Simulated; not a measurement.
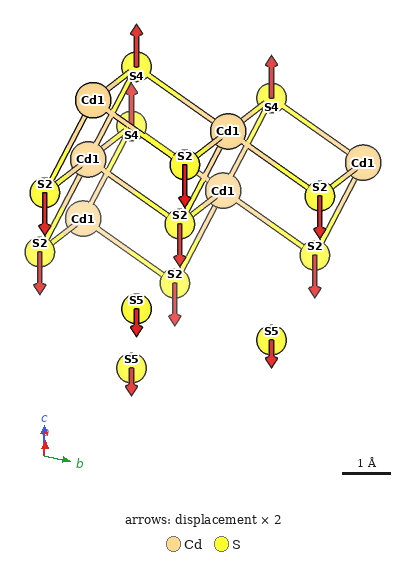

This is a relaxation of crystalline CdS₄ (a generated structure, set up in P-3m1) (coarse preliminary run). The starting structure is drawn; red arrows show the displacements (the part carried along by the change of the cell is left out), magnified 2 times.

The picture is a ball-and-stick view of the atoms within 4.2 Å of the atom that moves most (axes of the cell of the calculation), seen from a free direction.

Theory: DFT PBE, scalar-relativistic, plane waves, PAW. (plane-wave cutoff 420 eV; k-point mesh 6 × 6 × 2; occupations gaussian; smearing width 0.1 eV; no spin polarisation; cell and atoms relaxed; force threshold 0.04 eV/Å; at most 70 steps)

> Describe the change and its energy.

The largest moves relative to the cell, 0.50 Å, are those of S2 and S4. S2 goes along −c. Cd stays in place. The drawn cell changes as follows: a = b 3.364 → 3.665 Å (+8.9 %), c 10.818 → 8.338 Å (−22.9 %); the volume changes by −8.5 %. Near-neighbour distances that change, for instance: S2–S5 3.266 → 2.813 Å, Cd1–S2 2.425 → 2.664 Å. The space group stays P-3m1 (No. 164). Over 7 accepted moves (9 points after the start) the energy falls by 711 meV per atom. Largest force component: 2.5 eV/Å at the start, 0.0042 eV/Å at the end. Pressure: 5.82 GPa at the start and 0.03 GPa at the end. The line search rejected the trial step at point 7 of the run, counted from 0. At 1 point the geometry stayed and the basis and grid were re-selected for the new cell (energy shift of 0.2 meV per atom at most each time).

Limits of the set-up: without a dispersion correction the spacing of layers or molecules that only dispersion holds together is unreliable.

The PBE cell relaxation behind this (5 atoms in its input) took 23 s of wall time on one thread of Intel Xeon Platinum 8259CL (Skylake/Cascade Lake), with a peak memory of 0.41 GiB. Command: `dft run input.yaml --threads 1 --pin off --max-ram 2560MiB --backend cpu --events-out ev --progress --plain --runs-dir out`. The host was shared, and the program was a development build.
